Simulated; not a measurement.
# C(111) with F on 25 % of the top atoms and H on the rest: bands and core levels

Aim: core-level components, unfolded bands and work function of C(111) with F on 25 % of the top atoms and H on the rest.

Method: DFT, PBE, plane-wave PAW, scalar-relativistic; PAW set soft_1.

### Step 1. Starting point

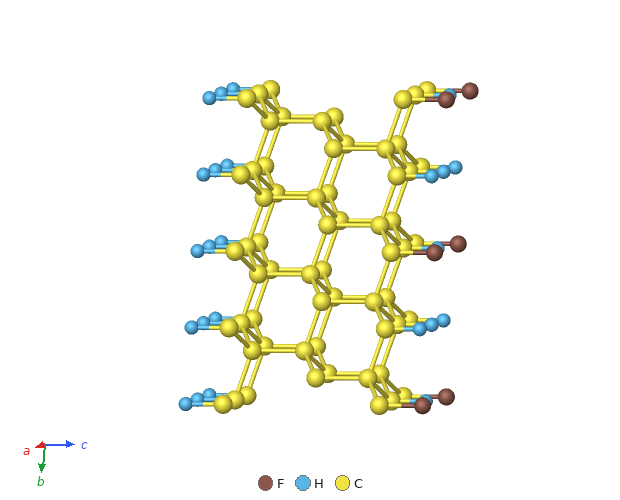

Start, viewed from the side, with the c axis across the page; fluorine brown, hydrogen blue, carbon yellow. 1×2×1 cells are drawn. Some periodic images of atoms are drawn too.

The cell holds 32 atoms: 1 F, 7 H and 24 C. Its edges and angles: a = 5.044 Å, b = 5.044 Å, c = 21.024 Å, α = 90.0°, β = 90.0°, γ = 60.0°. It derives from C. How the cell was made: terminated face; group: F; share of top atoms: 0.25; rest: H; oxygen in back bonds: 0; lower face: H. Regions: ad, 4 atoms (1 F and 3 H); L1, 4 atoms (4 C); L2, 4 atoms (4 C); L3, 4 atoms (4 C); mid, 4 atoms (4 C); rest, 12 atoms (8 C and 4 H). Vacuum lies along c.

### Step 2. Relaxing the atoms

The cut or typed positions aren't at rest, and spectra shift with geometry, so the relaxation comes first. 12 atoms are held to stand for the bulk. A dipole correction cancels the field between unlike faces.

The input, input.yaml:

```yaml
crystal:
  lattice:
    - [5.044499777, 0.0, 0.0]
    - [2.5222498885, 4.3686649563, 0.0]
    - [0.0, 0.0, 21.0236689229]
  atoms:
    - { symbol: F, position: [0.0, 0.0, 0.667041941] }
    - { symbol: H, position: [0.5, 0.0, 0.654674927] }
    - { symbol: H, position: [0.0, 0.5, 0.654674927] }
    - { symbol: H, position: [0.5, 0.5, 0.654674927] }
    - { symbol: C, position: [0.0, 0.0, 0.606158182] }
    - { symbol: C, position: [0.5, 0.0, 0.606158182] }
    - { symbol: C, position: [0.0, 0.5, 0.606158182] }
    - { symbol: C, position: [0.5, 0.5, 0.606158182] }
    - { symbol: C, position: [0.833333333, 0.333333333, 0.581669016] }
    - { symbol: C, position: [0.333333333, 0.333333333, 0.581669016] }
    - { symbol: C, position: [0.833333333, 0.833333333, 0.581669016] }
    - { symbol: C, position: [0.333333333, 0.833333333, 0.581669016] }
    - { symbol: C, position: [0.833333333, 0.333333333, 0.50820152] }
    - { symbol: C, position: [0.333333333, 0.333333333, 0.50820152] }
    - { symbol: C, position: [0.833333333, 0.833333333, 0.50820152] }
    - { symbol: C, position: [0.333333333, 0.833333333, 0.50820152] }
    - { symbol: C, position: [0.166666667, 0.166666667, 0.483712355] }
    - { symbol: C, position: [0.666666667, 0.166666667, 0.483712355] }
    - { symbol: C, position: [0.166666667, 0.666666667, 0.483712355] }
    - { symbol: C, position: [0.666666667, 0.666666667, 0.483712355] }
    - { symbol: C, position: [0.166666667, 0.166666667, 0.410244859] }
    - { symbol: C, position: [0.666666667, 0.166666667, 0.410244859] }
    - { symbol: C, position: [0.166666667, 0.666666667, 0.410244859] }
    - { symbol: C, position: [0.666666667, 0.666666667, 0.410244859] }
    - { symbol: C, position: [0.0, 0.0, 0.385755694] }
    - { symbol: C, position: [0.5, 0.0, 0.385755694] }
    - { symbol: C, position: [0.0, 0.5, 0.385755694] }
    - { symbol: C, position: [0.5, 0.5, 0.385755694] }
    - { symbol: H, position: [0.0, 0.0, 0.332958059] }
    - { symbol: H, position: [0.5, 0.0, 0.332958059] }
    - { symbol: H, position: [0.0, 0.5, 0.332958059] }
    - { symbol: H, position: [0.5, 0.5, 0.332958059] }
kpoints:
  mp_grid: { grid: [6, 6, 1] }
scf:
  occupations: { method: fermi_dirac, width: 0.02 }
  n_extra_bands: 23
hamiltonian:
  xc: pbe
  pseudopotentials: { kind: paw, paw: { folder: soft_1 } }
output:
  forces: true
  write_potential: true
  volumetric_format: []
efield:
  axis: 3
  dipole_correction: true
relax:
  f_tol: 0.03
  max_steps: 70
  constraints: [{ sites: [20, 21, 22, 23, 24, 25, 26, 27, 28, 29, 30, 31] }]
```

Started as:

```
$ dft run input.yaml --threads 4 --pin off --max-ram 11264MiB --backend cpu --events-out ev --progress --plain --runs-dir out
```

Numbers of over 12 decimals in the logs are rounded to 6 here.

Output:

```text
scf.n_extra_bands = 23 over 55 filled bands (N_el = 110.0): the run solves 78 bands
Engine: dft, x86_64-unknown-linux-gnu
Pseudopotentials: kind: paw
Pseudopotential: F, paw, valence charge 7, recommended cutoff 420 eV (normal), soft_1/F.paw
Pseudopotential: H, paw, valence charge 1, recommended cutoff 420 eV (normal), soft_1/H.paw
Pseudopotential: C, paw, valence charge 4, recommended cutoff 420 eV (normal), soft_1/C.paw
Functional definition: PBE
  parameter kappa = 0.804
  parameter beta = 0.066725
  exchange = pbe_x(kappa = kappa, mu = beta*pi^2/3)
  correlation = pbe_c(beta = beta)
Crystal: 32 atoms, lattice volume = 463.314 Å³
Basis set: ecut = 420 eV, 9137 PW (Γ), exchange–correlation on 72×72×288 points (8 copies of the dense FFT grid, shifted against one another)
Bands: 78, of which v1, the nominal top of the filled ones, is band 55 counted from 1 (54 counted from 0)
Symmetry: 6 space group operations
Space group: P3m1 (ITA 156), of the structure as read, at distance tolerance 7.7e-5 Å
k-points: 7 of 36 (time reversal used)
Non-local potential: F, projectors of the file, l = 0: 2, l = 1: 2, l = 2: 1
Non-local potential: H, projectors of the file, l = 0: 2, l = 1: 1
Non-local potential: C, projectors of the file, l = 0: 2, l = 1: 2, l = 2: 1
PAW form: soft (Blöchl's): semilocal exchange-correlation on the pseudo side does not see the compensation charge
PAW one-centre angular grid: F, 110 points (default); XC on 64 Gauss nodes
PAW one-centre angular grid: H, 110 points (default); XC on 64 Gauss nodes
PAW one-centre angular grid: C, 110 points (default); XC on 64 Gauss nodes
Initial density: superposition of atomic densities (neutral atoms: chi_scale 0, normalization atom)
Initial wavefunctions: pseudopotential atomic-orbital guess
Functional: x = pbe(κ = 0.804, μ = 0.219515), c = pbe(β = 0.066725)
SCF iter   1: F=—  HF=-6951.560659 eV  |F-HF|=—  |Δ(HF+E_count)|=         —  Δρ=9.01e-2  dr2=3.30e1  ethr=3.10e-3  p=0.000 e·Å  D=6.56e-7 V/Å  ΔV_dip=-0.00 eV  dr2_dipole=3.13e-2  V_vac-E_F(+/−)=7.04/7.04 eV  ⟨swp⟩=9.7  Hψ=3425  notcnv=0  defer=50
efield: sawtooth ramp at fractional position 0.9500 (placed from the atoms, in the widest stretch of the axis that holds none; the zero of the levels goes with the place), width 0.1000; the density the first Hamiltonian is built on has a dipole p = 0.000 e·Å; the dipole correction subtracts the counter field D = 6.56e-7 V/Å, which shifts the + side's vacuum level by -0.00 eV against the − side's; the planar-averaged density in the ramp window peaks in size at 3.7e-6 e/Å³
preconditioner: auto → Resta (q_TF=auto, 2.147 Å⁻¹)  ε∞=2.2  [insulator: Δε(μ)=6.004 eV  Ē_g=16.823 eV  σ=0.020 eV  W_gap=1.00  n_scr=80 (ndim 8)  ℏωp=18.1 eV  f_vac=0.554  D(μ)=0.00/eV (n_scr^D=0)  ε∞_Penn≈2.2  vacuum switching on, ρ_ref=2.1e-2 e/Å³]
SCF iter   2: F=—  HF=-6941.676718 eV  |F-HF|=—  |Δ(HF+E_count)|=    9.88e0  Δρ=4.24e-2  dr2=6.05e0  ethr=3.10e-3  p=-0.122 e·Å  D=-4.75e-2 V/Å  ΔV_dip=1.00 eV  dr2_dipole=3.99e-3  V_vac-E_F(+/−)=4.50/3.50 eV  ⟨swp⟩=6.1  Hψ=1268  notcnv=0  defer=121
SCF iter   3: F=—  HF=-6939.912423 eV  |F-HF|=—  |Δ(HF+E_count)|=    1.76e0  Δρ=6.92e-3  dr2=1.93e-1  ethr=3.10e-3  p=-0.037 e·Å  D=-1.43e-2 V/Å  ΔV_dip=0.30 eV  dr2_dipole=1.22e-2  V_vac-E_F(+/−)=2.73/2.43 eV  ⟨swp⟩=13.0  Hψ=2077  notcnv=0  defer=121
SCF iter   4: F=—  HF=-6939.902552 eV  |F-HF|=—  |Δ(HF+E_count)|=   9.87e-3  Δρ=2.44e-3  dr2=2.06e-2  ethr=1.76e-4  p=-0.110 e·Å  D=-4.31e-2 V/Å  ΔV_dip=0.91 eV  dr2_dipole=3.76e-3  V_vac-E_F(+/−)=3.01/2.10 eV  ⟨swp⟩=7.9  Hψ=1175  notcnv=0  defer=126
SCF iter   5: F=—  HF=-6939.905677 eV  |F-HF|=—  |Δ(HF+E_count)|=   3.13e-3  Δρ=8.06e-4  dr2=3.76e-3  ethr=1.87e-5  p=-0.071 e·Å  D=-2.76e-2 V/Å  ΔV_dip=0.58 eV  dr2_dipole=1.01e-3  V_vac-E_F(+/−)=2.82/2.24 eV  ⟨swp⟩=7.4  Hψ=1101  notcnv=0  defer=121
SCF iter   6: F=—  HF=-6939.905977 eV  |F-HF|=—  |Δ(HF+E_count)|=   3.00e-4  Δρ=2.54e-4  dr2=1.95e-4  ethr=3.42e-6  p=-0.085 e·Å  D=-3.32e-2 V/Å  ΔV_dip=0.70 eV  dr2_dipole=5.25e-6  V_vac-E_F(+/−)=2.91/2.22 eV  ⟨swp⟩=6.1  Hψ=1017  notcnv=0  defer=120
SCF iter   7: F=—  HF=-6939.906176 eV  |F-HF|=—  |Δ(HF+E_count)|=   1.99e-4  Δρ=7.79e-5  dr2=1.59e-5  ethr=1.77e-7  p=-0.084 e·Å  D=-3.27e-2 V/Å  ΔV_dip=0.69 eV  dr2_dipole=1.59e-7  V_vac-E_F(+/−)=2.90/2.22 eV  ⟨swp⟩=2.0  Hψ=923  notcnv=0  defer=120
SCF iter   8: F=-6939.906198 eV  HF=-6939.906198 eV  |F-HF|=4.80e-8  |Δ(HF+E_count)|=   2.16e-5  Δρ=2.44e-5  dr2=1.94e-6  ethr=1.45e-8  p=-0.084 e·Å  D=-3.28e-2 V/Å  ΔV_dip=0.69 eV  dr2_dipole=4.49e-8  V_vac-E_F(+/−)=2.91/2.22 eV  ⟨swp⟩=12.0  Hψ=5220  notcnv=0
SCF 1 converged in 8 iterations: F = -6939.906198 eV  dr2 = 1.94e-6
  greatest PAW one-centre occupation: 0.932 electrons in one spin orbital (limit 2), on the F atom at site 0 (counted from 0), in its partial waves of l = 0
relax step   1: F+E_penalty+E_count = -6939.90619766 eV  Δ(F+E_penalty+E_count) = +0.000e0 eV  max|allowed force component| = 5.654e0 eV/Å  Δτ_max = 0.0000 Å  (8 SCF iters, dr2 threshold 2.25e-5 eV, accepted)
Initial density: handed on by an earlier stage of this run
Initial wavefunctions: those handed on with the density
iter 1 solved again at ethr=1.06e-4 eV; its pass at ethr=3.10e-3 eV (dr2=1.17e-1 eV) is discarded
SCF iter   1: F=—  HF=-6940.524782 eV  |F-HF|=—  |Δ(HF+E_count)|=         —  Δρ=7.81e-3  dr2=1.16e-1  ethr=1.06e-4  p=-0.084 e·Å  D=-3.28e-2 V/Å  ΔV_dip=0.69 eV  dr2_dipole=2.05e-3  V_vac-E_F(+/−)=2.90/2.22 eV  ⟨swp⟩=6.0  Hψ=2492  notcnv=0  defer=119
efield: sawtooth ramp at fractional position 0.9500 (handed on by an earlier solve), width 0.1000; the density the first Hamiltonian is built on has a dipole p = -0.084 e·Å; the dipole correction subtracts the counter field D = -3.28e-2 V/Å, which shifts the + side's vacuum level by +0.69 eV against the − side's; the planar-averaged density in the ramp window peaks in size at 8.3e-6 e/Å³
preconditioner: auto → Resta (q_TF=auto, 2.147 Å⁻¹)  ε∞=2.3  [insulator: Δε(μ)=2.857 eV  Ē_g=15.743 eV  σ=0.020 eV  W_gap=1.00  n_scr=80 (ndim 8)  ℏωp=18.1 eV  f_vac=0.577  D(μ)=0.00/eV (n_scr^D=0)  ε∞_Penn≈2.3  vacuum switching on, ρ_ref=1.8e-2 e/Å³]
SCF iter   2: F=—  HF=-6940.495421 eV  |F-HF|=—  |Δ(HF+E_count)|=   2.94e-2  Δρ=3.25e-3  dr2=1.47e-2  ethr=1.06e-4  p=-0.109 e·Å  D=-4.26e-2 V/Å  ΔV_dip=0.90 eV  dr2_dipole=3.07e-4  V_vac-E_F(+/−)=3.12/2.22 eV  ⟨swp⟩=6.9  Hψ=946  notcnv=0  defer=118
[...]
SCF iter   2: F=—  HF=-6940.634059 eV  |F-HF|=—  |Δ(HF+E_count)|=   8.13e-6  Δρ=6.23e-5  dr2=7.78e-6  ethr=5.31e-8  p=-0.163 e·Å  D=-6.35e-2 V/Å  ΔV_dip=1.33 eV  dr2_dipole=3.24e-7  V_vac-E_F(+/−)=3.57/2.24 eV  ⟨swp⟩=2.1  Hψ=897  notcnv=0  defer=115
SCF iter   3: F=—  HF=-6940.634058 eV  |F-HF|=—  |Δ(HF+E_count)|=   3.27e-7  Δρ=2.51e-5  dr2=1.49e-6  ethr=7.07e-9  p=-0.163 e·Å  D=-6.37e-2 V/Å  ΔV_dip=1.34 eV  dr2_dipole=7.10e-8  V_vac-E_F(+/−)=3.58/2.24 eV  ⟨swp⟩=2.0  Hψ=811  notcnv=0  defer=115
SCF iter   4: F=—  HF=-6940.634058 eV  |F-HF|=—  |Δ(HF+E_count)|=   2.05e-8  Δρ=6.88e-6  dr2=1.43e-7  ethr=1.36e-9  p=-0.163 e·Å  D=-6.37e-2 V/Å  ΔV_dip=1.34 eV  dr2_dipole=2.38e-8  V_vac-E_F(+/−)=3.58/2.24 eV  ⟨swp⟩=2.0  Hψ=816  notcnv=0  defer=115
SCF iter   5: F=-6940.634058 eV  HF=-6940.634058 eV  |F-HF|=1.53e-9  |Δ(HF+E_count)|=   1.87e-8  Δρ=1.54e-6  dr2=7.70e-9  ethr=9.09e-11  p=-0.163 e·Å  D=-6.37e-2 V/Å  ΔV_dip=1.34 eV  dr2_dipole=1.89e-13  V_vac-E_F(+/−)=3.58/2.24 eV  ⟨swp⟩=10.0  Hψ=3870  notcnv=0
SCF 7 converged in 5 iterations: F = -6940.634058 eV  dr2 = 7.70e-9
relax step   7: F+E_penalty+E_count = -6940.63405837 eV  Δ(F+E_penalty+E_count) = -1.133e-4 eV  max|allowed force component| = 1.387e-3 eV/Å  Δτ_max = 0.0014 Å  (5 SCF iters, accepted)
NSCF: frozen V_eff on 7 k-points
the search or the solves at the SCF's close seem to have found levels that the self-consistency loop had missed (the run counts 1). By its estimate they hold under 1e-12 electrons; where the run keeps them, the occupations were computed again with them
WARN: The output density's exchange-correlation potential varies sharply where the density is thin. Do not read a vacuum level from v_tot or v_xc, or from such a field of the output density. On a cell that repeats whose density bears no net charge and no dipole along the vacuum's axis use v_es (v_loc + v_h of the components); under efield.dipole_correction with no amplitude use v_es + v_field, which holds any externa [...]
SCF converged after 5 iterations
Free energy (F): -6940.634058 eV
Harris-Foulkes:  -6940.634058 eV  (|F-HF|=1.53e-9)
Internal energy: -6940.634058 eV  (E = F + TS)
E sigma→0 (E₀):  -6940.634058 eV
Fermi energy:    2.590823 eV
Dipole field:    D = -0.063682 V/Å  (p = -0.163054 e·Å, saw-weighted, corrected)
Work function:   Φ+ = 3.5772 eV   Φ− = 2.2385 eV
Levels:          The Fermi level and band energies are counted from a zero that moves with the ramp; work functions are not
--- Per-component energies (eV) ---
  E_band       = -809.019350
  E_kinetic    = 2444.140041
  E_local      = -78454.470429  (includes V_loc(G=0)·N_el)
  E_nonlocal   = 642.178719
  E_hartree    = 38205.460392
  E_xc         = -1282.118541
  E_vxc        = -1589.905045  (∫ρ·V_xc dr)
  E_paw        = -2608.283006  (= ΣΔE_a)
  E_vpaw       = -262.733483  (= ΣTr[D̂ρ^β])
  E_aug_tail   = -0.006158  (compensation charges beyond the density's cutoff)
  E_efield     = 0.005192  (sawtooth field / dipole correction)
  E_vefield    = 0.847405  (∫n·V_field dr)
  E_ewald      = 34112.459733
  E_smearing   = -0.000000  (= −TS)
  E_closure    = -0.000000  (closes the sum)
  Σ components = -6940.634058   (vs F -6940.634058, Δ=0.00e0)
--- Forces (eV/Å), atoms counted from 1 ---
  atom   1  F      0.00000000     0.00000000     0.00034573
  atom   2  H      0.00000000     0.00038457    -0.00009634
  atom   3  H      0.00033305    -0.00019229    -0.00009634
  atom   4  H     -0.00033305    -0.00019229    -0.00009634
  atom   5  C     -0.00000000    -0.00000000    -0.00099823
  atom   6  C     -0.00000000    -0.00000543    -0.00032279
  atom   7  C     -0.00000470     0.00000271    -0.00032279
  atom   8  C      0.00000470     0.00000271    -0.00032279
  atom   9  C     -0.00000000     0.00007684     0.00027319
  atom  10  C     -0.00000000     0.00000000    -0.00022911
  atom  11  C     -0.00006655    -0.00003842     0.00027319
  atom  12  C      0.00006655    -0.00003842     0.00027319
  atom  13  C      0.00000000    -0.00081924    -0.00034857
  atom  14  C      0.00000000    -0.00000000     0.00021682
  atom  15  C      0.00070948     0.00040962    -0.00034857
  atom  16  C     -0.00070948     0.00040962    -0.00034857
  atom  17  C      0.00012423     0.00007172    -0.00028605
  atom  18  C     -0.00012423     0.00007172    -0.00028605
  atom  19  C     -0.00000000    -0.00014345    -0.00028605
  atom  20  C      0.00000000     0.00000000     0.00138667
  atom  21  C     -0.00458036    -0.00264447    -0.89701343
  atom  22  C      0.00458036    -0.00264447    -0.89701343
  atom  23  C     -0.00000000     0.00528895    -0.89701343
  atom  24  C     -0.00000000    -0.00000000    -0.85793455
  atom  25  C      0.00000000     0.00000000     0.76850599
  atom  26  C      0.00000000     0.00186305     0.77923408
  atom  27  C      0.00161345    -0.00093152     0.77923408
  atom  28  C     -0.00161345    -0.00093152     0.77923408
  atom  29  H      0.00000000    -0.00000000     0.11019501
  atom  30  H      0.00000000    -0.00153724     0.11145502
  atom  31  H     -0.00133129     0.00076862     0.11145502
  atom  32  H      0.00133129     0.00076862     0.11145502
  max |Σ_I F_I| component: 1.74e-4 eV/Å
--- Band table (eV; the first three rows and the last of 7) ---
  k-point 0: bands = [... 51 lower, 0.0998, 0.0998, 1.1381, 1.1381, 4.0297, 5.1645, 5.6013, 6.3526, ... 19 higher]
  k-point 1: bands = [... 51 lower, -0.3490, -0.2063, 0.4291, 0.8806, 4.1962, 5.3396, 5.7921, 6.3709, ... 19 higher]
  k-point 2: bands = [... 51 lower, -1.1713, -0.9295, -0.4421, 0.2308, 4.6800, 5.7673, 6.2439, 6.3790, ... 19 higher]
  k-point 6: bands = [... 51 lower, -2.1301, -0.8793, -0.6387, -0.5626, 5.9667, 5.9693, 5.9698, 6.6885, ... 19 higher]
--- Relaxed structure (7 steps of the walk, 6 accepted, 0 SCFs on fresh bases) ---
  F+E_penalty+E_count = -6940.63405837 eV   max|allowed force component| = 1.387e-3 eV/Å
  atoms:
    - { symbol: F, position: [8.543645985005213e-19, 0, 0.672581] }
    - { symbol: H, position: [0.499679, 0.000642631, 0.658110] }
    - { symbol: H, position: [0.000642631, 0.499679, 0.658110] }
    - { symbol: H, position: [0.499679, 0.499679, 0.658110] }
    - { symbol: C, position: [-2.291368094798021e-19, 0, 0.604673] }
    - { symbol: C, position: [0.499548, 0.000904361, 0.605706] }
    - { symbol: C, position: [0.000904361, 0.499548, 0.605706] }
    - { symbol: C, position: [0.499548, 0.499548, 0.605706] }
    - { symbol: C, position: [0.832805, 0.334391, 0.582201] }
    - { symbol: C, position: [0.333333, 0.333333, 0.582076] }
    - { symbol: C, position: [0.832805, 0.832805, 0.582201] }
    - { symbol: C, position: [0.334391, 0.832805, 0.582201] }
    - { symbol: C, position: [0.833545, 0.332911, 0.508260] }
    - { symbol: C, position: [0.333333, 0.333333, 0.508312] }
    - { symbol: C, position: [0.833545, 0.833545, 0.508260] }
    - { symbol: C, position: [0.332911, 0.833545, 0.508260] }
    - { symbol: C, position: [0.166727, 0.166727, 0.483762] }
    - { symbol: C, position: [0.666547, 0.166727, 0.483762] }
    - { symbol: C, position: [0.166727, 0.666547, 0.483762] }
    - { symbol: C, position: [0.666667, 0.666667, 0.483890] }
    - { symbol: C, position: [0.166667, 0.166667, 0.410245] }
    - { symbol: C, position: [0.666667, 0.166667, 0.410245] }
    - { symbol: C, position: [0.166667, 0.666667, 0.410245] }
    - { symbol: C, position: [0.666667, 0.666667, 0.410245] }
    - { symbol: C, position: [0.0, 0.0, 0.385756] }
    - { symbol: C, position: [0.5, 0.0, 0.385756] }
    - { symbol: C, position: [0.0, 0.5, 0.385756] }
    - { symbol: C, position: [0.5, 0.5, 0.385756] }
    - { symbol: H, position: [0.0, 0.0, 0.332958] }
    - { symbol: H, position: [0.5, 0.0, 0.332958] }
    - { symbol: H, position: [0.0, 0.5, 0.332958] }
    - { symbol: H, position: [0.5, 0.5, 0.332958] }
```

It took 83 s on 4 threads of Intel Xeon at 2.50GHz (Skylake/Cascade Lake), shared host; peak memory 1.1 GiB.

(Part 1 of 4 ends here.)

[Logs are printed without paths, hosts, clocks, repeated set-up lines and the standing remarks that a program may print on its own settings, such as how far it seeks lower states.]

[Hosts, paths, dates, database ids (printed as entryN), source tags and the programs' standing remarks are cut or masked in the printed files.]

[Maps of the electrostatic potential energy from the program leave out the sawtooth potential of an applied field or a dipole correction, so their vacuum need not be flat; work functions include it.]
